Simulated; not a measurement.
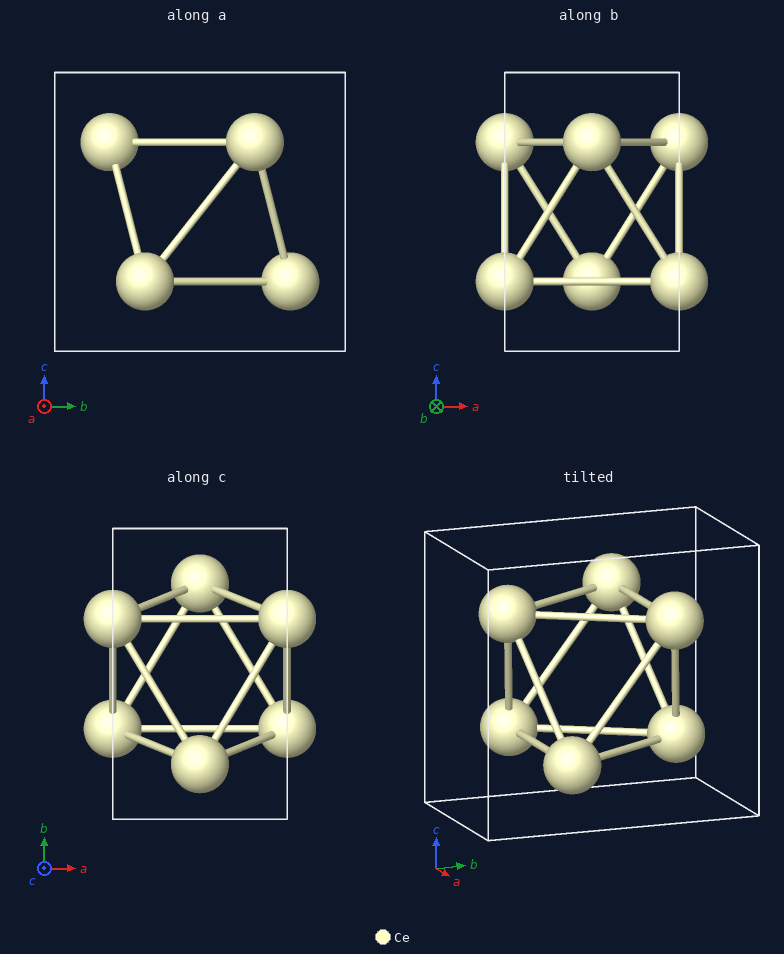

Ball-and-stick drawing of the structure, looking along the a axis, along the b axis, along the c axis and slightly off an axis. The lines enclose the conventional unit cell; boundary atoms appear with their images.

Lattice parameters: a = 3.823 Å, b = 6.372 Å, c = 6.106 Å, α = 90.00°, β = 90.00°, γ = 90.00°. Put a along x and b in the xy plane.

Write down what is shown as a POSCAR file, with free fractional coordinates to two decimals.

```
Ce
1.0
     3.823    0.000    0.000
     0.000    6.372    0.000
     0.000    0.000    6.106
Ce
4
Direct
  0.50 0.19 0.75
  0.50 0.81 0.25
  0.00 0.69 0.75
  0.00 0.31 0.25
```

The structure was taken from a structure type filled with this element by a generator (whether the element takes this form wasn't checked). Earlier steps of the study may have refined or changed the cell and positions. An electronic-structure calculation with the program was run on it.

The run behind this (2 atoms in its input, 2 SCF iterations) took 1.4 s of wall time on 4 threads (processor not recorded). The program was a development build.
